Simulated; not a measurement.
Al

Input

```
crystal:
  lattice:
    - [2.8770774559, 0.0, 0.0]
    - [-1.4385387279, 2.4916221654, 0.0]
    - [0.0, 0.0, 4.6444627961]
  atoms:
    - { symbol: Al, position: [0.3333333333, 0.6666666667, 0.25] }
    - { symbol: Al, position: [0.6666666667, 0.3333333333, 0.75] }
hamiltonian:
  xc: r2scan
  pseudopotentials:
    kind: paw
    paw:
      Al: "pseudopotentials/Al.paw"
basis:
  ecutwfc: 500
  fft_grid_basis: typed
kpoints:
  mp_grid: { grid: [14, 14, 8], shift: [0, 0, 0] }
magnetization:
  spin_polarized: false
scf:
  occupations: { method: fermi_dirac, width: 0.1 }
  lower_state_search: "off"
output:
  stress: true
  write_density: true
  write_potential: true
  elf: true
  volumetric_format: npy
```

Command:

```sh
dft run input.yaml --threads 1 --pin off --max-ram 3584MiB --backend cpu --events-out ev --progress --plain --runs-dir out
```

Below, planes, directions and counts refer to the conventional cell (a = 2.88 Å, b = 2.88 Å, c = 4.64 Å, α = 90.00°, β = 90.00°, γ = 120.00°).

Space group P6₃/mmc; set up as Al, hcp; a generated structure, not necessarily the stable one; changed on purpose from its base cell (volume × 1.04); computed pressure about −3 GPa in this cell.

Level of theory: DFT, r2SCAN, plane waves (500 eV) with PAW, scalar-relativistic.

**What will maps of the valence pseudo-density and electron localisation function show?**

Al–Al (2.88 Å): ρ at the midpoint is about 0.2 e/Å³; the ELF peaks at about 0.60 between the atoms.

**Does the calculation make it a metal, or give it a gap?**

It has no gap at the Fermi level at this level of theory.

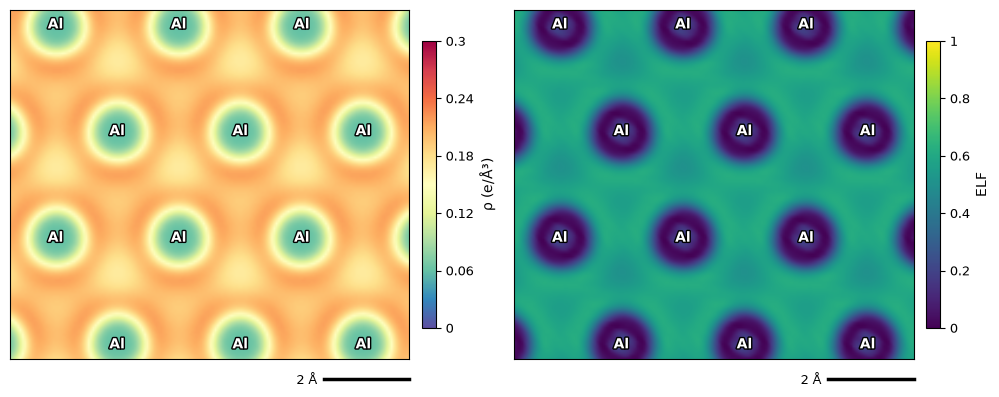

Computed valence pseudo-density and electron localisation function on the (001) plane of the conventional cell, in this order. 

Timing: the r2SCAN equation of state behind this (2 atoms in its input) took 8.3 s (wall time) on one thread of Intel Xeon Platinum 8259CL (Skylake/Cascade Lake). The host was shared, and the program was a development build.
